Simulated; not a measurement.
# LiNbO$_{3}$: a changed input and its effect

System: LiNbO$_{3}$ (R-3m, 5 atoms in the cell).
Method of run 1: DFT PBE, scalar-relativistic, plane waves, PAW, no spin polarisation.

The structure was made by a generator, so it may or may not be a known phase. Text and figures count atoms from 1; the logs count them from 0 in places.

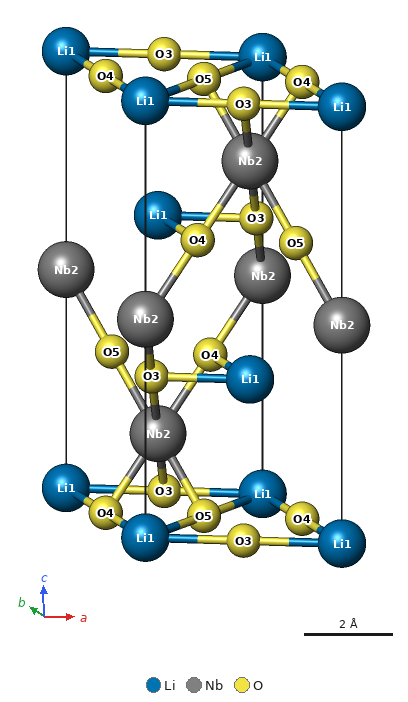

Figure 1. The structure (ball-and-stick view of the cell 3 times as large as that of the calculation, set on its symmetry axes, seen slightly off an axis; atoms are numbered from 1 in the order of the input). An atom can appear more than once, as a periodic image.

The input, run 1:
```yaml
crystal:
  lattice:
    - [2.25080745, 1.29950429, 3.44826524]
    - [-2.25080745, 1.29950429, 3.44826524]
    - [0.0, -2.59900857, 3.44826524]
  atoms:
    - { symbol: Li, position: [0.0, 0.0, 0.0] }
    - { symbol: Nb, position: [0.5, 0.5, 0.5] }
    - { symbol: O, position: [0.5, 0.5, 0.0] }
    - { symbol: O, position: [0.0, 0.5, 0.5] }
    - { symbol: O, position: [0.5, 0.0, 0.5] }
basis:
  ecutwfc: 420
kpoints:
  mp_grid: { grid: [6, 6, 6] }
hamiltonian:
  xc: pbe
scf:
  occupations: { method: gaussian, width: 0.1 }
  lower_state_search: "off"
output:
  forces: true
  stress: true
  eigenvalues: true
```

Launched with:
```bash
dft run input.yaml --threads 1 --pin off --max-ram 2560MiB --backend cpu --events-out ev --progress --plain --runs-dir out
```

Hardware: 1 thread of Arm Neoverse V2, 24 GiB of memory available, shared host.

Output, shortened to warnings, some set-up lines, iterations and results (run 1):
```
Basis set: ecut = 420 eV, 1193 PW (Γ), exchange–correlation on 60×60×60 points (8 copies of the dense FFT grid, shifted against one another)
Symmetry: 12 space group operations
k-points: 32 of 216
Initial density: superposition of atomic densities (neutral atoms: chi_scale 0, normalization atom), corrected by the library's trained network
[...]
SCF iter   1: F=—  HF=-6456.869302 eV  |F-HF|=—  |Δ(HF+E_count)|=         —  Δρ=1.22e-2  dr2=1.07e-1  ethr=1.77e-3  ⟨swp⟩=5.8  Hψ=3245  notcnv=0
SCF iter   2: F=—  HF=-6456.859264 eV  |F-HF|=—  |Δ(HF+E_count)|=   1.00e-2  Δρ=3.52e-3  dr2=7.84e-3  ethr=3.13e-4  ⟨swp⟩=1.1  Hψ=962  notcnv=0  defer=7
SCF iter   3: F=—  HF=-6456.859896 eV  |F-HF|=—  |Δ(HF+E_count)|=   6.32e-4  Δρ=1.05e-3  dr2=7.58e-4  ethr=2.31e-5  ⟨swp⟩=2.8  Hψ=978  notcnv=0  defer=9
SCF iter   4: F=—  HF=-6456.859864 eV  |F-HF|=—  |Δ(HF+E_count)|=   3.20e-5  Δρ=2.76e-4  dr2=6.23e-5  ethr=2.23e-6  ⟨swp⟩=2.3  Hψ=1003  notcnv=0  defer=9
SCF iter   5: F=—  HF=-6456.859872 eV  |F-HF|=—  |Δ(HF+E_count)|=   8.08e-6  Δρ=1.09e-4  dr2=6.11e-6  ethr=1.83e-7  ⟨swp⟩=2.8  Hψ=1176  notcnv=0  defer=9
SCF iter   6: F=—  HF=-6456.859872 eV  |F-HF|=—  |Δ(HF+E_count)|=   2.17e-8  Δρ=2.04e-5  dr2=4.03e-7  ethr=1.80e-8  ⟨swp⟩=2.3  Hψ=1157  notcnv=0  defer=9
SCF iter   7: F=-6456.859872 eV  HF=-6456.859872 eV  |F-HF|=2.64e-9  |Δ(HF+E_count)|=   4.12e-8  Δρ=2.64e-6  dr2=4.28e-9  ethr=2.94e-10  ⟨swp⟩=5.8  Hψ=2632  notcnv=0
SCF 1 converged in 7 iterations: F = -6456.859872 eV  dr2 = 4.28e-9
SCF converged after 7 iterations
Free energy (F): -6456.859872 eV
Harris-Foulkes:  -6456.859872 eV  (|F-HF|=2.64e-9)
Internal energy: -6456.838853 eV  (E = F + TS)
E sigma→0 (E₀):  -6456.849363 eV
Entropy (-TS):   -0.021019 eV (-4.204 meV/atom)
Fermi energy:    8.327906 eV
--- Per-component energies (eV) ---
  E_band       = -290.278510
  E_kinetic    = 928.357031
  E_local      = -2303.890717  (includes V_loc(G=0)·N_el)
  E_nonlocal   = 228.659677
  E_hartree    = 791.420769
  E_xc         = -403.327125
  E_vxc        = -503.462375  (∫ρ·V_xc dr)
  E_paw        = -3565.105136  (= ΣΔE_a)
  E_vpaw       = -222.788942  (= ΣTr[D̂ρ^β])
  E_aug_tail   = 0.007090  (compensation charges beyond the density's cutoff)
  E_ewald      = -2132.960443
  E_smearing   = -0.021019  (= −TS)
  E_closure    = 0.000000  (closes the sum)
  Σ components = -6456.859872   (vs F -6456.859872, Δ=0.00e0)
--- Forces (eV/Å), atoms counted from 1 ---
  atom   1  Li     0.00000000    -0.00000000     0.00000000
  atom   2  Nb     0.00000000     0.00000000     0.00000000
  atom   3  O      0.00000000    -0.00000000     0.00000000
  atom   4  O      0.00000000     0.00000000     0.00000000
  atom   5  O      0.00000000     0.00000000     0.00000000
  max |Σ_I F_I| component: 3.79e-29 eV/Å
--- Stress (GPa, compression-positive) ---
       15.249240      -0.000000      -0.000000
       -0.000000      15.249240      -0.000000
       -0.000000      -0.000000     -57.254643
  P = ⅓ Tr σ = -8.9187 GPa (-89.187 kbar)
```

The input of run 2 differs as follows (lines with − go, lines with + come):
```diff
+  populations: true
+magnetization:
+  spin_polarized: true
```

What does this change do to the results?

With the same functional and potentials, run 2 lies 25.6 meV per atom lower. The pressure goes from −8.92 to −8.08 GPa. With spin allowed, the absolute moment of the cell comes to 1.68 μB. No starting moments were typed, and not all magnetic orders were tried. Exchange favours parallel spins in the open shell, so the polarised state lies below the unpolarised one. The SCF takes 13 iterations against 7. On the same kind of shared host run 2 took about 3.5 times as long. The two runs start from different initial densities, which also moves the count.

Output, shortened to warnings, some set-up lines, iterations and results (run 2):
```
Basis set: ecut = 420 eV, 1193 PW (Γ), exchange–correlation on 60×60×60 points (8 copies of the dense FFT grid, shifted against one another)
Symmetry: 12 space group operations
k-points: 32 of 216
Initial density: superposition of atomic densities (chi_scale 0.1, normalization cell, long waves kept (reshape's long-wave potential 0.00 eV rms))
[...]
SCF iter   1: F=—  HF=-6457.110142 eV  |F-HF|=—  |Δ(HF+E_count)|=         —  Δρ=2.70e-2 (↑2.70e-2 ↓2.70e-2)  dr2=2.48e0  dr2_m=0.00e0  M=0.000 μB ∫|m|=0.000 μB  β_m=0.30  …
SCF iter   2: F=—  HF=-6454.080463 eV  |F-HF|=—  |Δ(HF+E_count)|=    3.03e0  Δρ=9.18e-2 (↑7.05e-2 ↓9.18e-2)  dr2=2.40e0  dr2_m=3.14e0  M=4.245 μB ∫|m|=4.245 μB  ethr=3.10e-3  …
SCF iter   3: F=—  HF=-6456.587814 eV  |F-HF|=—  |Δ(HF+E_count)|=         —  Δρ=3.15e-2 (↑3.15e-2 ↓3.13e-2)  dr2=5.07e-1  dr2_m=3.39e-1  M=2.530 μB ∫|m|=2.545 μB  β_m=0.30  …
SCF iter   4: F=—  HF=-6456.669239 eV  |F-HF|=—  |Δ(HF+E_count)|=   8.14e-2  Δρ=2.60e-2 (↑2.47e-2 ↓2.60e-2)  dr2=2.93e-1  dr2_m=2.64e-1  M=2.279 μB ∫|m|=2.296 μB  β_m=0.65  …
SCF iter   5: F=—  HF=-6456.832512 eV  |F-HF|=—  |Δ(HF+E_count)|=   1.63e-1  Δρ=1.47e-2 (↑1.47e-2 ↓1.30e-2)  dr2=8.41e-2  dr2_m=8.30e-2  M=1.859 μB ∫|m|=1.874 μB  β_m=0.82  …
SCF iter   6: F=—  HF=-6456.957354 eV  |F-HF|=—  |Δ(HF+E_count)|=   1.25e-1  Δρ=4.40e-3 (↑3.66e-3 ↓4.40e-3)  dr2=6.65e-3  dr2_m=7.88e-3  M=1.326 μB ∫|m|=1.373 μB  β_m=0.91  …
SCF iter   7: F=—  HF=-6456.978688 eV  |F-HF|=—  |Δ(HF+E_count)|=   2.13e-2  Δρ=3.04e-3 (↑1.76e-3 ↓3.04e-3)  dr2=2.60e-3  dr2_m=2.90e-3  M=1.195 μB ∫|m|=1.407 μB  β_m=0.96  …
SCF iter   8: F=—  HF=-6456.987118 eV  |F-HF|=—  |Δ(HF+E_count)|=   8.43e-3  Δρ=9.42e-4 (↑9.42e-4 ↓6.01e-4)  dr2=1.64e-4  dr2_m=3.05e-4  M=1.048 μB ∫|m|=1.607 μB  β_m=0.98  …
SCF iter   9: F=—  HF=-6456.987756 eV  |F-HF|=—  |Δ(HF+E_count)|=   6.38e-4  Δρ=3.74e-4 (↑2.05e-4 ↓3.74e-4)  dr2=2.33e-4  dr2_m=1.56e-5  M=1.011 μB ∫|m|=1.685 μB  β_m=0.99  …
SCF iter  10: F=—  HF=-6456.987771 eV  |F-HF|=—  |Δ(HF+E_count)|=   1.52e-5  Δρ=9.62e-5 (↑6.75e-5 ↓9.62e-5)  dr2=2.01e-5  dr2_m=1.33e-6  M=1.017 μB ∫|m|=1.674 μB  β_m=0.99  …
SCF iter  11: F=—  HF=-6456.987775 eV  |F-HF|=—  |Δ(HF+E_count)|=   4.02e-6  Δρ=4.68e-5 (↑4.68e-5 ↓4.14e-5)  dr2=8.34e-7  dr2_m=8.62e-7  M=1.016 μB ∫|m|=1.674 μB  β_m=1.00  …
SCF iter  12: F=-6456.987777 eV  HF=-6456.987777 eV  |F-HF|=6.25e-8  |Δ(HF+E_count)|=   2.39e-6  Δρ=1.23e-5 (↑1.23e-5 ↓1.17e-5)  dr2=8.03e-8  dr2_m=6.13e-8  M=1.015 μB …
SCF iter  13: F=-6456.987778 eV  HF=-6456.987778 eV  |F-HF|=1.85e-9  |Δ(HF+E_count)|=   1.95e-7  Δρ=1.37e-6 (↑1.37e-6 ↓1.21e-6)  dr2=6.35e-9  dr2_m=6.73e-11  M=1.014 μB …
SCF 1 converged in 13 iterations: F = -6456.987778 eV  dr2 = 6.35e-9
SCF converged after 13 iterations
Magnetization: 1.0142 μB (17.5071 up, 16.4929 down)
Absolute magnetization: 1.6777 μB (∫|ρ↑−ρ↓|, with the PAW one-centre terms)
Spin contamination: 0.1650 ħ² per cell (⟨S²⟩ above its minimum at these occupations)
Per-site moments (μB) at R_I (Å): [(-0.0029923125672705873, 0.9284580729517948), (-0.16546119989822156, 0.8905935836418676), (0.4322426092632254, 0.8905935836418676), (0.43224260926322533, 0.8905935836418676), (0.43224260926322555, 0.8905935836418676)]
Free energy (F): -6456.987778 eV
Harris-Foulkes:  -6456.987778 eV  (|F-HF|=1.85e-9)
Internal energy: -6456.979707 eV  (E = F + TS)
E sigma→0 (E₀):  -6456.983742 eV
Entropy (-TS):   -0.008071 eV (-1.614 meV/atom)
Fermi energy:    8.358433 eV
--- Per-component energies (eV) ---
  E_band       = -290.119141
  E_kinetic    = 928.792582
  E_local      = -2304.791305  (includes V_loc(G=0)·N_el)
  E_nonlocal   = 229.084577
  E_hartree    = 791.877904
  E_xc         = -403.449208
  E_vxc        = -503.615390  (∫ρ·V_xc dr)
  E_paw        = -3565.540924  (= ΣΔE_a)
  E_vpaw       = -223.354154  (= ΣTr[D̂ρ^β])
  E_aug_tail   = 0.007110  (compensation charges beyond the density's cutoff)
  E_ewald      = -2132.960443
  E_smearing   = -0.008071  (= −TS)
  E_closure    = -0.000000  (closes the sum)
  Σ components = -6456.987778   (vs F -6456.987778, Δ=0.00e0)
--- Forces (eV/Å), atoms counted from 1 ---
  atom   1  Li     0.00000000    -0.00000000    -0.00000000
  atom   2  Nb     0.00000000     0.00000000     0.00000000
  atom   3  O      0.00000000    -0.00000000    -0.00000000
  atom   4  O     -0.00000000     0.00000000    -0.00000000
  atom   5  O      0.00000000     0.00000000    -0.00000000
  max |Σ_I F_I| component: 1.05e-29 eV/Å
--- Stress (GPa, compression-positive) ---
       15.894630      -0.000000      -0.000000
       -0.000000      15.894630      -0.000000
       -0.000000      -0.000000     -56.039734
  P = ⅓ Tr σ = -8.0835 GPa (-80.835 kbar)
--- Löwdin populations: 5 sites ---
  site symbol       q [e]    m [muB]
     0     Li      2.2946    -0.0064
     1     Nb     11.8397    -0.3499
     2      O      6.5621     0.4611
     3      O      6.5621     0.4611
     4      O      6.5621     0.4611
  spilling = 0.005274 (of n_electrons = 34.000000)
```

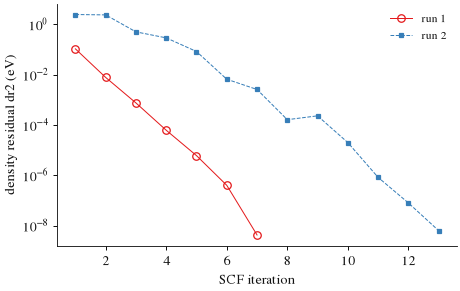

Figure 2. Convergence of the two runs: density residual dr2 against the SCF iteration. Run 1 takes 7 iterations in all, and run 2 takes 13.

The two runs side by side:

| quantity | run 1 | run 2 |
| --- | --- | --- |
| outcome | converged | converged |
| free energy per atom (eV) | −1291.3720 | −1291.3976 |
| energy per atom, smearing taken to zero (eV) | −1291.3699 | −1291.3967 |
| gap on the mesh (eV) | 0.00 | 0.00 |
| pressure (GPa) | −8.92 | −8.08 |
| largest force (eV/Å) | 0.000 | 0.000 |
| SCF iterations | 7 | 13 |
| irreducible k-points | 32 | 32 |
| plane waves at Γ | 1193 | 1193 |
| net moment of the cell (μB) | – | 1.01 |
| absolute moment of the cell (μB) | – | 1.68 |
| wall time (shared host) | 2.1 s | 7.4 s |

For run 2: Warnings: spin is on but no starting moments are given.
